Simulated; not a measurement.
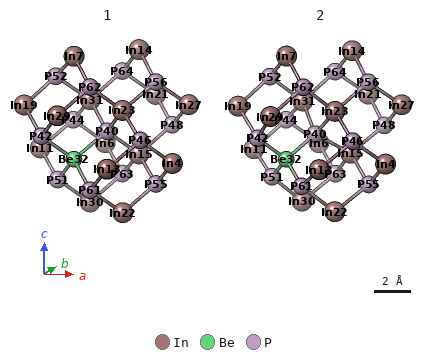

Two geometries of a defect cell of composition In31BeP32 (cell charge −1), drawn at one scale. One is the start of a relaxation, the other its converged end. The picture is a ball-and-stick view of the atoms within 5.8 Å of the atom that moves most (axes of the cell of the calculation (origin shifted)), seen slightly off an axis.

The calculation used DFT, PBEsol, PAW, plane waves. Settings: plane-wave cutoff 420 eV; k-point mesh 1 × 1 × 1; mesh shifted by (0.25, 0.25, 0.25); no spin polarisation; atoms relaxed in a fixed cell; force threshold 0.03 eV/Å; at most 80 steps.

Q: Which one is relaxed?

A: Structure 2 is the relaxed one. After 4 geometry steps the energy has fallen by 1.481 eV per cell of the calculation. The largest force component goes from 1.2 to 0.014 eV/Å. The largest move is that of P40, 0.32 Å along [−3 −2 −2]. Largest moves by element: P 0.32 Å, In 0.14 Å, Be 0.04 Å. The lattice vectors keep their values. Among the contacts that change: Be32–P51 2.571 → 2.244 Å, Be32–P40 2.537 → 2.247 Å, Be32–P61 2.527 → 2.244 Å, Be32–P42 2.522 → 2.246 Å. Among the angles between lasting bonds that change: In15–P40–In23 111.3° → 102.9°, P40–In15–P48 109.0° → 117.2°, P40–In31–P64 110.1° → 117.1°. The run took 7.7 s on 1 × NVIDIA GB300 Max-Q with 8 threads of Arm Neoverse-V2, peak memory 2.1 GiB.

Limits of the set-up: the cell is charged, on a uniform background, and energies carry no finite-size correction.
